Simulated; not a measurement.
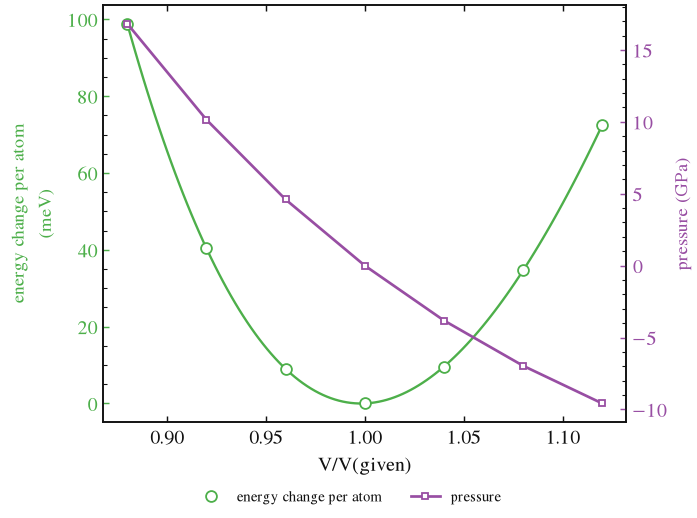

Computed with an electronic-structure code: plane-wave DFT, scalar-relativistic PAW made under PBE with cores redone for the functional, no dispersion; the given relaxed cell is scaled uniformly, energy at zero smearing counts from the unscaled cell, pressure at the given Fermi-Dirac smearing is positive in compression. Level: RPBE, no spin polarisation.

wave cutoff 420 eV; smearing width 0.1 eV; k mesh 9×9×12.

Cell as given: a = 4.629 Å, b = 4.629 Å, c = 2.857 Å, α = 90.00°, β = 90.00°, γ = 120.00°; 3 atoms.

Energy change per atom and pressure against V/V(given) for Ti, space group P6/mmm (No. 191).

V(given) is 17.67 Å³/atom.

A third-order Birch–Murnaghan fit gives V0 = 17.64 Å³/atom, B0 = 106 GPa and B′ = 3.6. The energy change per atom is 98.87 meV at V/V(given) 0.88 and 72.56 meV at 1.12; the lowest computed point is at V/V(given) 1.00 (0.00 meV), and no other minimum shows. The pressure falls from 16.83 GPa at V/V(given) 0.88 to −9.59 GPa at 1.12, and changes sign near 1.00.

Input of one of the runs behind the figure:
```
crystal:
  lattice:
    - [4.5661840029, 0.0, 0.0]
    - [-2.2830920015, 3.9544313449, 0.0]
    - [0.0, 0.0, 2.8181477534]
  atoms:
    - { symbol: Ti, position: [0.0, 0.0, 0.0] }
    - { symbol: Ti, position: [0.3333333333, 0.6666666667, 0.5] }
    - { symbol: Ti, position: [0.6666666667, 0.3333333333, 0.5] }
hamiltonian:
  xc: rpbe
  pseudopotentials:
    kind: paw
    paw:
      Ti: "pseudopotentials/Ti.paw"
basis:
  ecutwfc: 420
  fft_grid_basis: typed
kpoints:
  mp_grid: { grid: [9, 9, 12], shift: [0, 0, 0] }
magnetization:
  spin_polarized: false
scf:
  occupations: { method: fermi_dirac, width: 0.1 }
  lower_state_search: "off"
output:
  stress: true
```

Timing: 7 timed runs behind this (RPBE equation of state; inputs of 3 atoms) took 1.9 to 3.2 s of wall time each (median 2.1 s), on 2 threads of Arm Neoverse V2. The hosts were shared with other jobs. The program was a development build.
